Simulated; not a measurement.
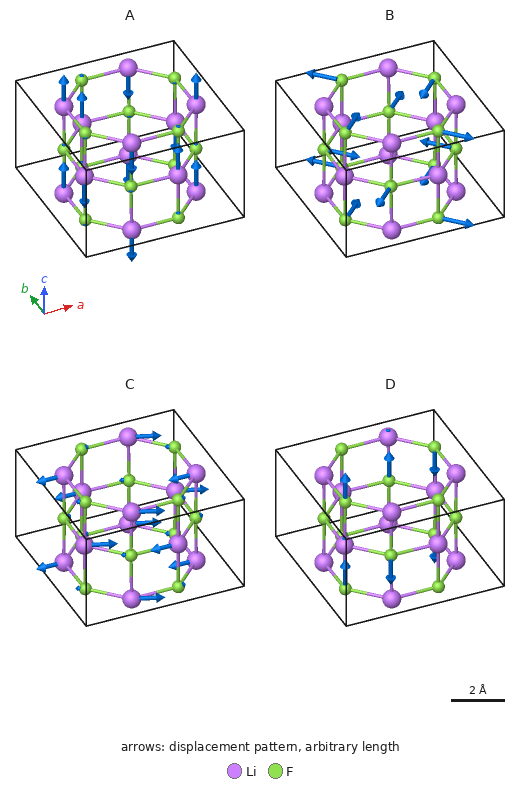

Four optical modes of a crystal of LiF (a generated structure) at the zone centre, in no order (one member of each degenerate set). The blue arrows are the displacements of the atoms (eigenvector over the root of the mass), of arbitrary overall length and sign. Style: ball-and-stick. Shown: the conventional cell (2 times the calculation's cell), from a free direction. Lengths and directions refer to the drawn axes.

Level of theory: DFT PBE, scalar-relativistic, plane waves, PAW. Set-up: plane-wave cutoff 420 eV; k-point mesh 8 × 8 × 8; occupations fixed; no spin polarisation.

Frequencies are those without the non-analytic (LO–TO) term.

**Order them from the lowest to the highest frequency (imaginary ones first).**

B (222 cm⁻¹), D (298 cm⁻¹), A (357 cm⁻¹), C (423 cm⁻¹). B, B₁g: The Li atoms hardly move; atoms of one kind move against one another, with no net shift of their sublattice. D, E_g: All motion is along c; atoms of one kind move against one another, with no net shift of any sublattice; it stretches the F–Li bonds (2.02 Å). A, B₁u: All motion is along c; atoms of one kind move against one another, with no net shift of any sublattice; it stretches the F–Li bonds (2.02 Å); the kinetic energy is shared as Li 99 %, F 1 %. C, E_u: It stretches the shortest F–Li bonds (1.90 Å); the kinetic energy is shared as Li 92 %, F 8 %.

The PBE phonon run behind this took 23 min of wall time on one thread of Arm Neoverse V1, with a peak memory of 2.2 GiB. The command was `dft run input.yaml --threads 1 --pin off --max-ram 2560MiB --backend cpu --events-out ev --progress --plain --runs-dir out`. The host was shared with other jobs. The program was a development build.
